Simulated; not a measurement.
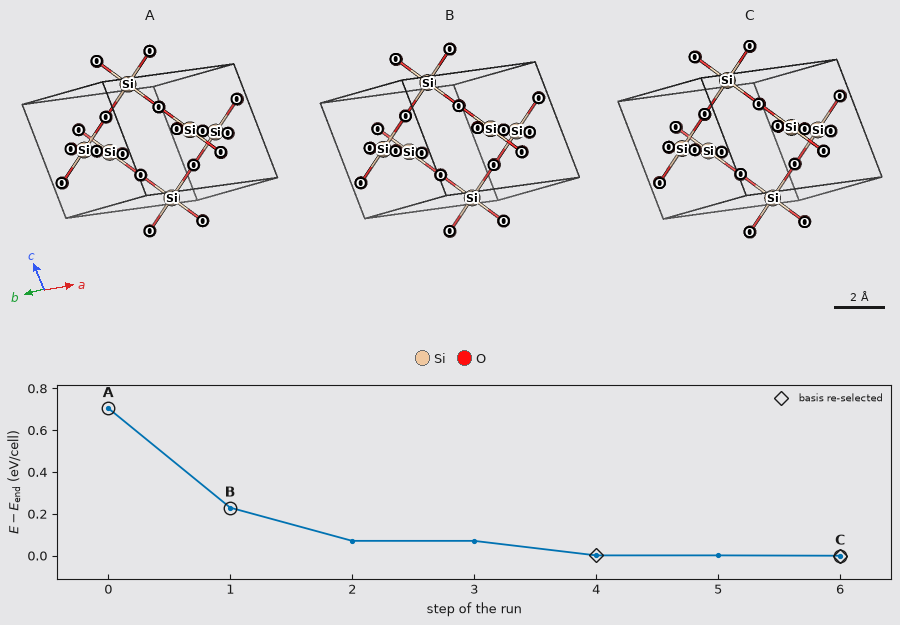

Frames of a relaxation of solid SiO$_{2}$ (a generated structure, set up in Im-3m) (coarse preliminary run), marked on the history of the run. Style: ball-and-stick. Shown: the cell of the calculation, from a free direction.

All numbers below come from DFT PBE, scalar-relativistic, plane waves, PAW. Settings: plane-wave cutoff 420 eV; k-point mesh 4 × 4 × 4; occupations gaussian; smearing width 0.1 eV; no spin polarisation; cell and atoms relaxed; force threshold 0.04 eV/Å; at most 70 steps.

Describe the path.

The energy falls by 0.706 eV per cell of the calculation in 4 accepted moves (6 points after the start). All forces vanish by symmetry, so only the cell relaxes. Pressure: 17.57 GPa at the start and 0.07 GPa at the end. At 2 points the geometry stayed and the basis and grid were re-selected for the new cell (energy shift of 69.5 meV per cell of the calculation at most each time). The atoms keep their places relative to the cell (all moves are under 0.005 Å). The drawn cell changes as follows: a = b = c 5.562 → 5.750 Å (+3.4 %); the volume changes by +10.5 %. Some distances before and after: O–Si 1.606 → 1.660 Å. The space group stays Im-3m (No. 229). Cost: 14 s on 1 thread of Intel(R) Xeon(R) Platinum 8375C CPU @ 2.90GHz (Ice Lake) (shared host), peak memory 0.43 GiB. Energy changes below include the shifts from bases selected anew. From step 0 to 1: volume +4.6 %, energy −0.476 eV per cell of the calculation. From step 1 to 6: volume +5.6 %, energy −0.230 eV per cell of the calculation.
